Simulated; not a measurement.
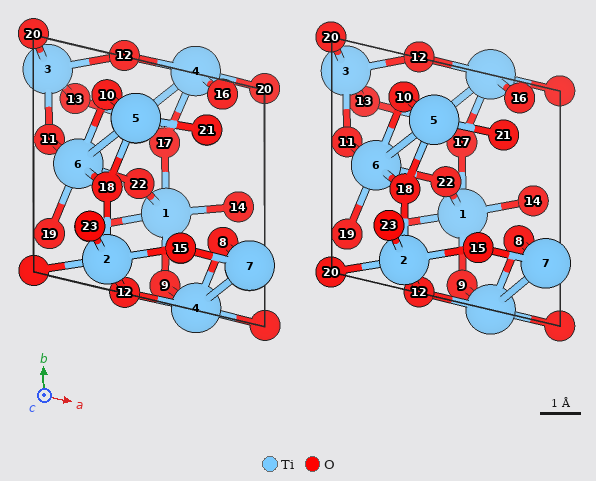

Two geometries of a crystal of Ti₇O₁₆ (a generated structure, set up in P1) (coarse preliminary run), drawn at one scale. One is the start of a relaxation, the other its converged end. A ball-and-stick model of the cell of the calculation (origin shifted), seen along the c axis.

All numbers below come from DFT PBE+U, scalar-relativistic, plane waves, PAW. Set-up: plane-wave cutoff 420 eV; k-point mesh 2 × 2 × 2; occupations gaussian; smearing width 0.1 eV; mesh shifted by (0.5, 0.5, 0.5); U Ti 4.0 eV; no spin polarisation; cell and atoms relaxed; force threshold 0.04 eV/Å; at most 50 steps.

### Which one is relaxed?

The left one is the relaxed one. Case: 1 of 8 Ti atoms taken out at random. The energy falls by 1.458 eV per cell of the calculation in 7 accepted moves (8 points after the start). The largest force component goes from 2.3 to 0.019 eV/Å. Pressure: −0.76 GPa at the start and 0.26 GPa at the end. The SCF was repeated once at an unchanged geometry on a basis and grid sized afresh for the cell, which shifted the energy by 36.9 meV per cell of the calculation at most. The largest moves relative to the cell, 0.30 Å, are those of O14 and O22. O22 goes along [−2 −1 −2]. Largest moves by element: O 0.30 Å, Ti 0.13 Å. Cell: a 6.562 → 6.631 Å (+1.1 %), b 6.562 → 6.610 Å (+0.7 %), c 7.595 → 7.663 Å (+0.9 %), α 115.6° → 115.5°, γ 90.0° → 90.2°. Volume +2.8 %. Among the contacts that change: Ti4–Ti7 3.025 → 2.817 Å, Ti4–Ti5 2.990 → 3.152 Å, Ti3–O20 1.934 → 2.089 Å, Ti6–Ti7 3.007 → 3.152 Å. Bond angles that change, for instance: Ti3–O21–Ti5 129.8° → 148.5°, Ti1–O14–Ti6 130.2° → 148.7°, Ti1–O22–Ti6 130.8° → 148.5°. Within 0.06 Å the space group is P1 at the start and Immm at the end; at a tighter tolerance it can be lower.

Limits of the set-up: the k-point mesh may be coarse for a cell with partly filled bands.

Run time: the PBE+U cell relaxation behind this (23 atoms in its input) needed 1.9 min of wall time on 4 threads of Intel Xeon Platinum 8259CL (Skylake/Cascade Lake), with a peak memory of 0.94 GiB. Launch command: `dft run input.yaml --threads 4 --pin off --max-ram 9216MiB --backend cpu --events-out ev --progress --plain --runs-dir out`. The host was shared, and the program was a development build.
